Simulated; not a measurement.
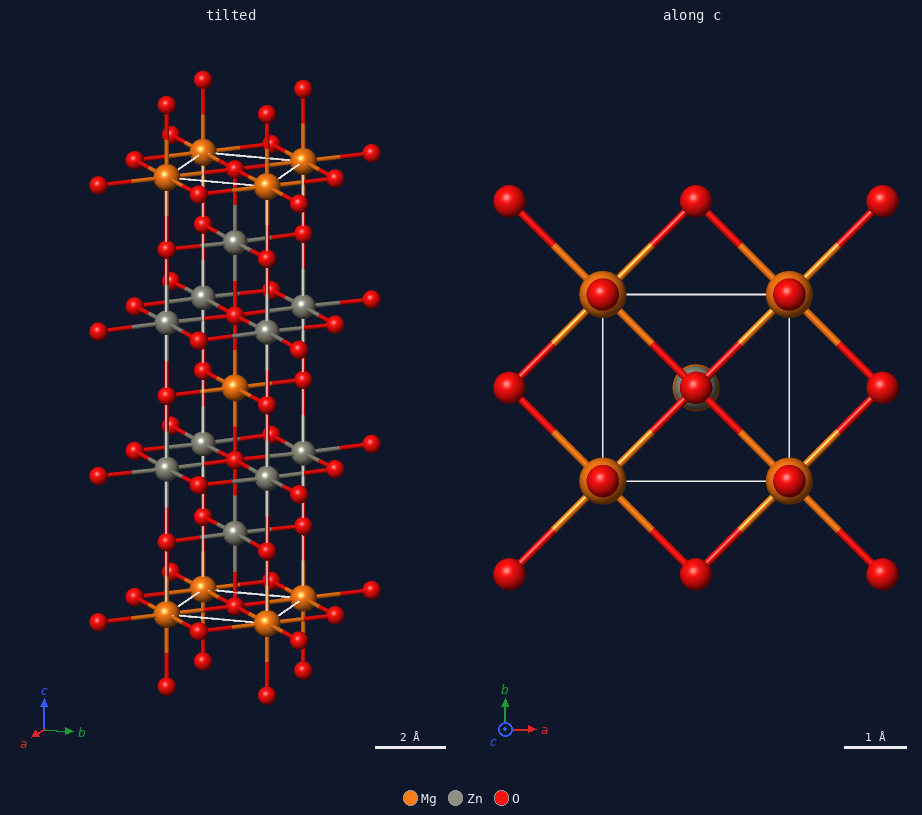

A ball-and-stick rendering, viewed slightly off an axis and along the c axis. One conventional unit cell is framed, with atoms on its boundary repeated. Some neighbours outside the box are added.

MgZn₂O₃, space group I4/mmm (No. 139), a = 3.048 Å, b = 3.048 Å, c = 12.900 Å, α = 90.00°, β = 90.00°, γ = 90.00°. The structure was taken from a structure type filled with these elements by a generator (whether the compound takes this form wasn't checked). Earlier steps of the study, as a rule a relaxation of our own, may have changed the cell and positions, so they can lie some per cent off the listed ones. It went into a calculation with the program.

This one geometry was computed with an electronic-structure code (DFT, plane waves, PAW) at three levels of theory: r2SCAN, HSE06 and PBE.

> Which level gives the highest pressure at this volume, and what does that say about its equilibrium volume?

Highest: PBE (0.0 GPa), which points to the largest equilibrium volume. Lowest, with the smallest volume: r2SCAN (-6.9 GPa) and HSE06 (-6.4 GPa). Levels within 0.5 GPa of each other can't be told apart.

> How does the band gap change with the level of theory?

PBE: a gap of 1.42 eV, indirect; r2SCAN: a gap of 2.06 eV, indirect; HSE06: a gap of 3.17 eV on the k-mesh.

> Collect the results in a table.

| level | cutoff (eV) | k-mesh of the run's cell | gap (eV) | pressure (GPa) |
| --- | --- | --- | --- | --- |
| r2SCAN | 500 | 12×12×12 | 2.06 | -6.9 |
| HSE06 | 420 | 10×10×10 | 3.17 | -6.4 |
| PBE | 420 | 12×12×12 | 1.42 | 0.0 |

Gaps are taken on the k-mesh, the band path or extra points of each run.

Wall times with 6 atoms in the input: PBE single point, 28 s on 4 threads of Intel Xeon 6975P-C (Granite Rapids); r2SCAN single point, 28 s on 4 threads of Intel Xeon 6975P-C (Granite Rapids); HSE06 single point, 4.7 min on 4 threads of Arm Neoverse V2. Launch command: `dft run input.yaml --threads 4 --pin off --max-ram 8192MiB --backend cpu --events-out ev --progress --plain --runs-dir out`. Each time covers all that its run computed. The hosts were shared, and the program was a development build.
